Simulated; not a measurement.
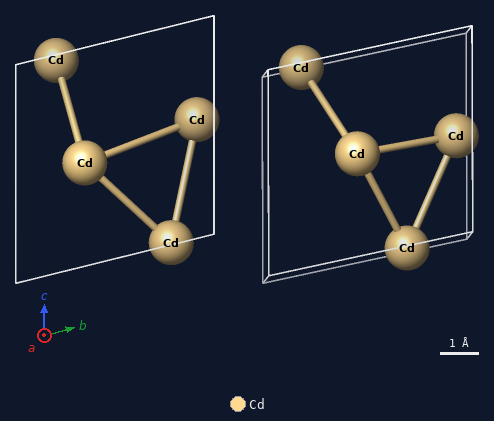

Two geometries of a crystal of Cd (a generated structure, set up in P1) (coarse preliminary run), drawn at one scale. One is the start of a relaxation, the other its converged end. A ball-and-stick model of the cell of the calculation, seen along the a axis.

Method: DFT PBE, scalar-relativistic, plane waves, PAW. Set-up: plane-wave cutoff 420 eV; k-point mesh 8 × 4 × 4; occupations gaussian; smearing width 0.2 eV; no spin polarisation; cell and atoms relaxed; force threshold 0.025 eV/Å; at most 60 steps.

> Which one is relaxed?

The right one is the relaxed one. The largest move relative to the cell is that of a Cd atom, 0.61 Å along [2 3 1]. The drawn cell changes as follows: a 3.069 → 3.185 Å (+3.8 %), b 5.384 → 5.513 Å (+2.4 %), c 5.796 → 5.521 Å (−4.7 %), α 76.2° → 77.7°, β 84.3° → 76.4°, γ 90.6° → 83.5°; the volume changes by −0.7 %. Some distances before and after: Cd–Cd 4.324 → 3.229 Å, Cd–Cd 2.641 → 3.343 Å, Cd–Cd 3.947 → 3.350 Å, Cd–Cd 2.749 → 3.334 Å. The space group, which depends on the tolerance, stays P1 (No. 1). After 8 accepted moves (9 points after the start) the energy has fallen by 220 meV per atom. Largest force component: 1.7 eV/Å at the start, 0.012 eV/Å at the end. Pressure: 5.21 GPa at the start and 0.00 GPa at the end. At 1 point the geometry stayed and the basis and grid were re-selected for the new cell (energy shift of 0.1 meV per atom at most each time).

The PBE cell relaxation behind this (4 atoms in its input) needed 1.8 min on one thread of Intel Xeon 6975P-C (Granite Rapids), with a peak memory of 0.5 GiB. Launch command: `dft run input.yaml --threads 1 --pin off --max-ram 3072MiB --backend cpu --events-out ev --progress --plain --runs-dir out`. The host was shared with other jobs. The program was a development build.
